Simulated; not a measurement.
A series of calculations on LaAs

## 1. Relaxation

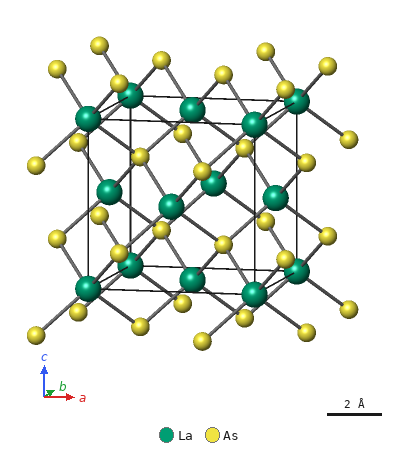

Starting structure of crystalline LaAs (a generated structure, set up in F-43m). Style: ball-and-stick. Shown: the conventional cell (4 times the calculation's cell), slightly off an axis. Lengths and directions refer to the drawn axes.

Case: cell and atoms relaxed from a first guess.

All numbers below come from DFT, PBE, PAW with the program's default frozen-core files, scalar-relativistic.

The input:
```yaml
crystal:
  lattice:
    - [0.0, 3.2195088072, 3.2195088072]
    - [3.2195088072, 0.0, 3.2195088072]
    - [3.2195088072, 3.2195088072, 0.0]
  atoms:
    - { symbol: La, position: [0.0, 0.0, 0.0] }
    - { symbol: As, position: [0.25, 0.25, 0.25] }
kpoints:
  mp_grid: { grid: [10, 10, 10] }
scf:
  occupations: { method: fermi_dirac, width: 0.03 }
hamiltonian:
  xc: pbe
  pseudopotentials: { kind: paw }
output:
  forces: true
  stress: true
relax:
  f_tol: 0.005
  max_steps: 80
  cell: {}
```

Command:
```bash
dft run input.yaml --threads 1 --pin off --max-ram 2048MiB --backend cpu --events-out ev --progress --plain --runs-dir out
```

Q: Where does the relaxation end?

A: No atom moves by more than 0.005 Å relative to the cell. The drawn cell changes as follows: a = b = c 6.439 → 6.806 Å (+5.7 %); the volume changes by +18.1 %. Some distances before and after: La1–As2 2.788 → 2.947 Å. The space group stays F-43m (No. 216). Over 3 accepted moves (4 points after the start) the energy falls by 159 meV per atom. All forces vanish by symmetry, so only the cell relaxes. The pressure goes from 9.58 to 0.04 GPa. At 1 point the geometry stayed and the basis and grid were re-selected for the new cell (energy shift of 0.7 meV per atom at most each time).

Final geometry:

```
CELL_PARAMETERS angstrom
0.00000 3.40305 3.40305
3.40305 0.00000 3.40305
3.40305 3.40305 0.00000
ATOMIC_POSITIONS crystal
La 0.00000 0.00000 0.00000
As 0.25000 0.25000 0.25000
```

The end point in the same view:

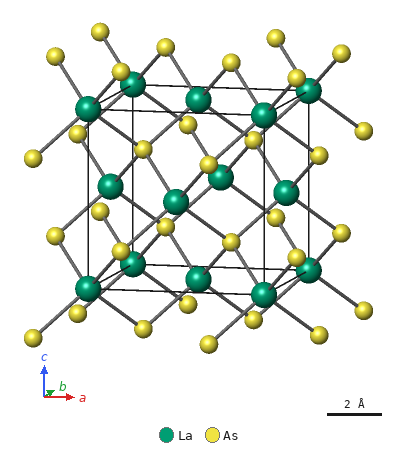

## 2. A change

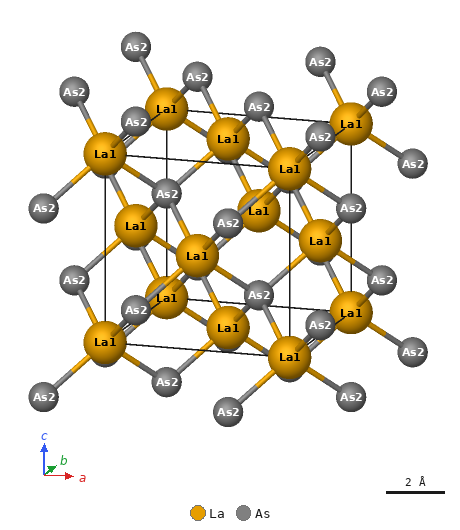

The starting point is crystalline LaAs (a generated structure, set up in F-43m). A ball-and-stick model of the conventional cell (4 times the calculation's cell), seen slightly off an axis. Lengths and directions refer to the drawn axes.

Theory: DFT, PBE, PAW with the program's default frozen-core files, scalar-relativistic. Settings: plane-wave cutoff 420 eV; k-point mesh 10 × 10 × 10; occupations fermi dirac; smearing width 0.03 eV; no spin polarisation.

Change: The cell is strained by 0.0 % along b and +2.0 % across it (volume +4.0 %), the atoms keeping their fractional coordinates. No relaxation follows.

> What does the calculation give for the changed structure?

It costs 7.6 meV per atom. The pressure goes from 0.0 to −1.5 GPa. All forces vanish by symmetry. Near-neighbour distances before and after: As–La 2.947 → 2.987 Å. The space group (tolerance 0.01 Å) goes from F-43m (No. 216) to I-4m2 (No. 119).

Drawn alike, the variant:

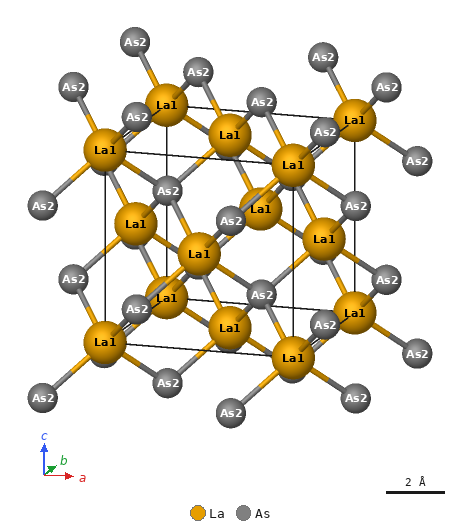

## 3. Distortion

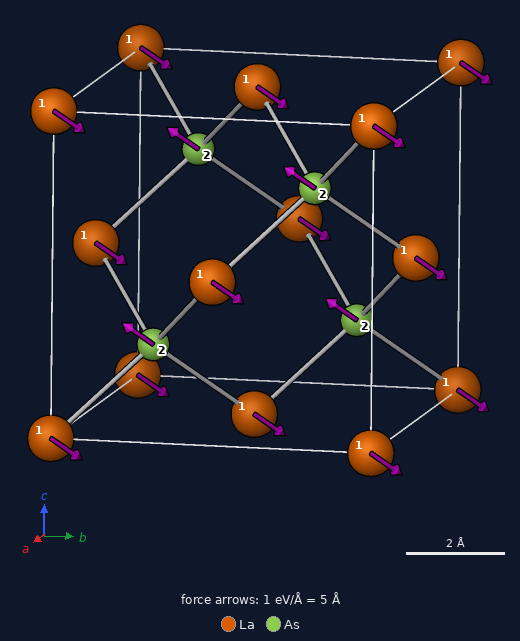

A changed version of crystalline LaAs (a generated structure, set up in F-43m), with the computed forces as purple arrows. Besides, the cell is strained by −1.5 % along [1 −1 1] and +0.7 % across it (volume 0.0 %). Style: ball-and-stick. Shown: the conventional cell (4 times the calculation's cell), slightly off an axis. Lengths and directions refer to the drawn axes.

Method: DFT, PBE, PAW with the program's default frozen-core files, scalar-relativistic. (plane-wave cutoff 420 eV; k-point mesh 10 × 10 × 10; occupations fermi dirac; smearing width 0.03 eV; no spin polarisation)

Describe the distortion and the response.

Answer. The atoms keep their fractional coordinates. No relaxation follows. Energy change: +2.3 meV per atom. The pressure goes from 0.0 to 0.1 GPa. The principal stresses (compression positive) are 0.9 GPa along [1 −1 1] and −0.4 GPa across it. The largest forces, 0.19 eV/Å, act on La1 and As2; on La1 it points along [−1 1 −1]. Some distances before and after: As–La 2.947 → 2.903 to 2.962 Å. The space group (tolerance 0.01 Å) goes from F-43m (No. 216) to R3m (No. 160).

Run times: 3 timed runs behind this (inputs of 2 atoms) needed 8.7 to 14 s of wall time each, on one thread of AMD EPYC 9B14 (Zen 4). The hosts were shared, so the times are rough. The program was a development build.
